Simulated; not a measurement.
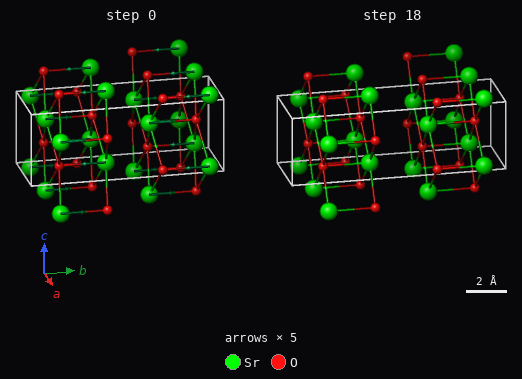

The structure of a crystal of SrO (built on the TlCl-63 type type) before (left) and after (right) a relaxation, at one scale. The green arrows give the displacements (the part carried along by the change of the cell is left out), 5 times their true length.

Style: ball-and-stick. Shown: the conventional cell (2 times the calculation's cell), from a free direction. Lengths and directions refer to the drawn axes.

The calculation used an electronic-structure code, DFT, PBEsol, plane waves, PAW.

The input:
```yaml
crystal:
  lattice:
    - [1.76074437, -5.03816001, 0.0]
    - [1.76074437, 5.03816001, 0.0]
    - [0.0, 0.0, 3.88893506]
  atoms:
    - { symbol: Sr, position: [0.38685498, 0.61314502, 0.75] }
    - { symbol: Sr, position: [0.61314502, 0.38685498, 0.25] }
    - { symbol: O, position: [0.85650439, 0.14349561, 0.25] }
    - { symbol: O, position: [0.14349561, 0.85650439, 0.75] }
kpoints:
  mp_grid: { grid: [6, 6, 6] }
hamiltonian:
  xc: pbesol
scf:
  occupations: { method: fermi_dirac, width: 0.03 }
relax:
  f_tol: 0.01
  cell: {}
  max_steps: 120
```

Run as
```bash
dft run input.yaml --threads 2 --pin off --max-ram 2211MiB --backend cpu --events-out ev --progress --plain --runs-dir out
```

**Summarise the run.**

The largest moves relative to the cell, 0.26 Å, are those of Sr1 and Sr2. Sr1 goes along +b. By element the largest moves are Sr 0.26 Å, O 0.02 Å. The drawn cell changes as follows: a 3.521 → 3.447 Å (−2.1 %), b 10.076 → 11.194 Å (+11.1 %), c 3.889 → 3.647 Å (−6.2 %); the volume changes by +2.0 %. Some distances before and after: Sr1–Sr2 2.997 → 3.565 Å, Sr1–Sr2 (another image) 3.806 → 3.566 Å, Sr1–O3 2.641 → 2.510 Å, Sr1–Sr1 3.521 → 3.447 Å. Bond angles that change, for instance: O4–Sr2–O4 166.7° → 175.8°, Sr2–O4–Sr2 166.7° → 175.8°, Sr1–O4–Sr2 96.6° → 92.1°. The space group stays Cmcm (No. 63). Over 13 accepted moves (18 points after the start) the energy falls by 155 meV per atom. Largest force component: 2.3 eV/Å at the start, 0.00043 eV/Å at the end. The pressure goes from −6.98 to 0.00 GPa. The line search rejected the trial step at point 9 of the run, counted from 0. At 4 points the geometry stayed and the basis and grid were re-selected for the new cell (energy shift of 1.9 meV per atom at most each time).

Cost: the PBEsol relaxation behind this (4 atoms in its input) took 29 s (wall time) on 2 threads of Arm Neoverse V2, with a peak memory of 0.38 GiB. The host was shared, and the program was a development build.
